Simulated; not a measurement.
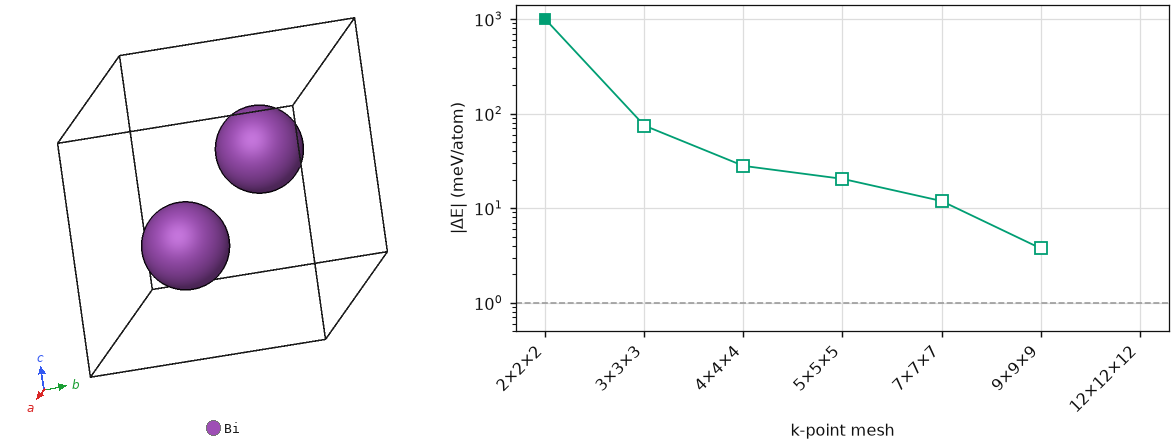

Beside the plot: the structure.

Scan of the k-point mesh.
Bi (R-3m, 2 atoms in the cell); DFT, LDA (PW92), plane waves (420 eV) with PAW, scalar-relativistic; Fermi–Dirac smearing of 0.1 eV.
ΔE is the free energy less its value at the densest setting, 12×12×12.
Dashed lines or grey bands mark the tolerance: 1 meV/atom.
On logarithmic panels, open markers lie below the reference value and filled ones above.

**From which setting is the free energy converged to 1 meV/atom?**

The free energy at the last setting but one, 9×9×9, is still more than 1 meV/atom from the densest setting's value, so the scan doesn't show it converged. It is off by 990 meV/atom at 2×2×2, 20 meV/atom at 5×5×5 and 3.8 meV/atom at 9×9×9.

Cost: 7 timed runs behind this (inputs of 2 atoms) took 0.87 to 11 s of wall time each (median 2.1 s), on 2 threads of Arm Neoverse N1. The hosts were shared, so the times are rough. The program was a development build.
